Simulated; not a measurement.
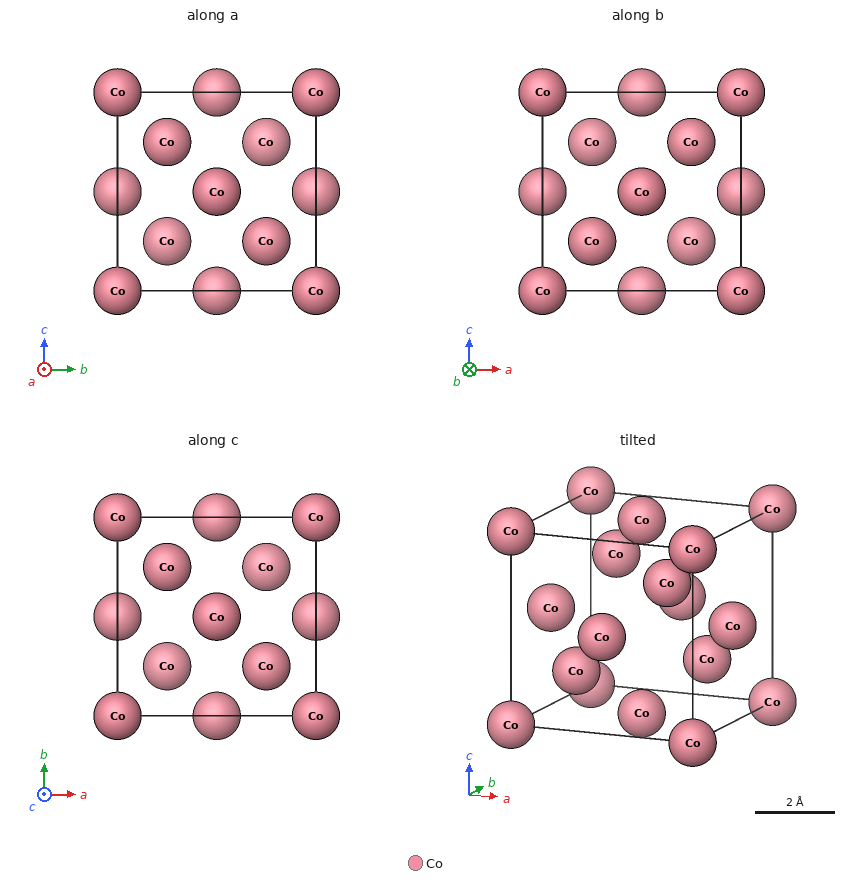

Spheres-only drawing of the structure, looking along the a axis, along the b axis, along the c axis and slightly off an axis. The wireframe shows the conventional unit cell.

Lattice parameters: a = 5.078 Å, b = 5.078 Å, c = 5.078 Å, α = 90.00°, β = 90.00°, γ = 90.00°. Put a along x and b in the xy plane.

### Express the structure as a POSCAR file.

```
Co
1.0
     5.078    0.000    0.000
     0.000    5.078    0.000
     0.000    0.000    5.078
Co
8
Direct
  0.7500 0.7500 0.2500
  0.0000 0.5000 0.5000
  0.7500 0.2500 0.7500
  0.0000 0.0000 0.0000
  0.2500 0.7500 0.7500
  0.5000 0.5000 0.0000
  0.2500 0.2500 0.2500
  0.5000 0.0000 0.5000
```

The initial geometry was a structure type filled with this element by a generator (whether the element takes this form wasn't checked). A relaxation with DFT, PBE, plane waves (420 eV) with PAW, scalar-relativistic gave the geometry drawn.

Time and hardware: the PBE relaxation behind this (2 atoms in its input) took 63 s of wall time on one thread of Intel Xeon Platinum 8259CL (Skylake/Cascade Lake). The host was shared, so the time is rough. The program was a development build.
